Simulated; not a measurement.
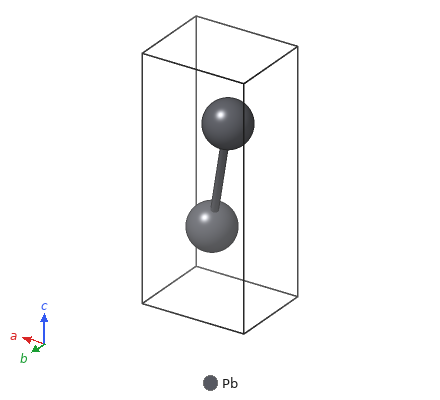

The structure; the drawing may span several cells.

Given this structure, the end point of a relaxation at fixed volume with DFT PBE, spin-orbit coupling, plane waves, PAW; the starting structure was generated, so it need not be a known form of this composition, written in its standard cell:

```cif
data_structure
_symmetry_space_group_name_H-M 'P6_3/mmc'
_symmetry_Int_Tables_number 194
_cell_length_a 3.5659
_cell_length_b 3.5659
_cell_length_c 5.8334
_cell_angle_alpha 90.000
_cell_angle_beta 90.000
_cell_angle_gamma 120.000
_cell_volume 64.24
loop_
_atom_site_label
_atom_site_type_symbol
_atom_site_symmetry_multiplicity
_atom_site_Wyckoff_symbol
_atom_site_fract_x
_atom_site_fract_y
_atom_site_fract_z
_atom_site_occupancy
Pb1 Pb 2 d 0.33333 0.66667 0.75000 1
```

### What does the kinematic electron diffraction pattern along [211] look like at 200 kV (B = 0.5 Å²)?

The spots form a centred rectangular net with both shortest vectors at d = 2.73 Å, 80.1° apart. They are 0 1 -1 and -1 1 1. The pattern has symmetry 2mm. A glide plane extinguishes reflections such as 1 1 -3, 2 -1 -3; reflections such as 0 3 -3, 3 -3 -3 are allowed by the space group but vanish because the atoms sit on special positions.

Strongest reflections with d > 0.84 Å, one of each family (|F|² from tabulated Gaussian fits of the electron scattering factors, times a small damping for the curvature of the Ewald sphere):

```json
{"hkl": "1 -1 -1", "d (Å)": "2.729", "I (strongest = 100)": "100"}
{"hkl": "1 -2 0", "d (Å)": "1.783", "I (strongest = 100)": "67"}
{"hkl": "1 0 -2", "d (Å)": "2.120", "I (strongest = 100)": "23"}
{"hkl": "2 -3 -1", "d (Å)": "1.145", "I (strongest = 100)": "19"}
{"hkl": "2 -4 0", "d (Å)": "0.891", "I (strongest = 100)": "12"}
{"hkl": "2 -2 -2", "d (Å)": "1.365", "I (strongest = 100)": "10"}
```

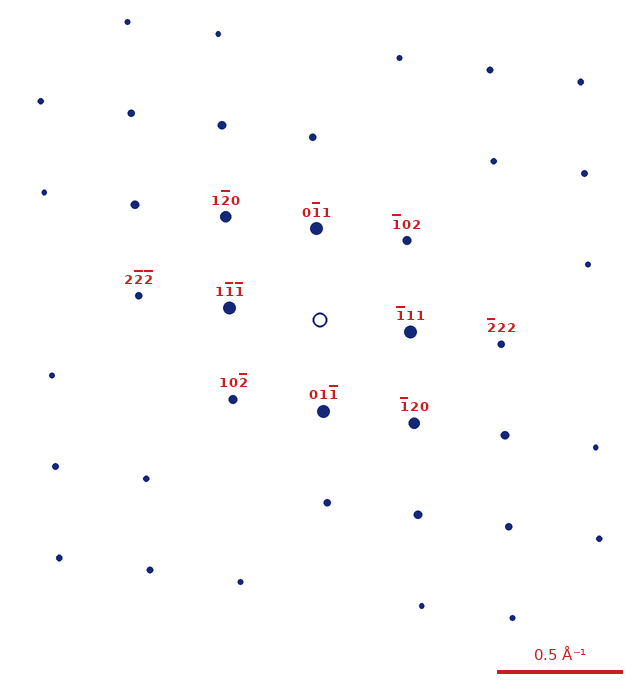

Calculated pattern, seen from the source side with [211] pointing towards the source.

Cost: the PBE fixed-volume relaxation with spin-orbit coupling behind this (2 atoms in its input) took 40 s of wall time on 4 threads (processor not recorded). The program was a development build.
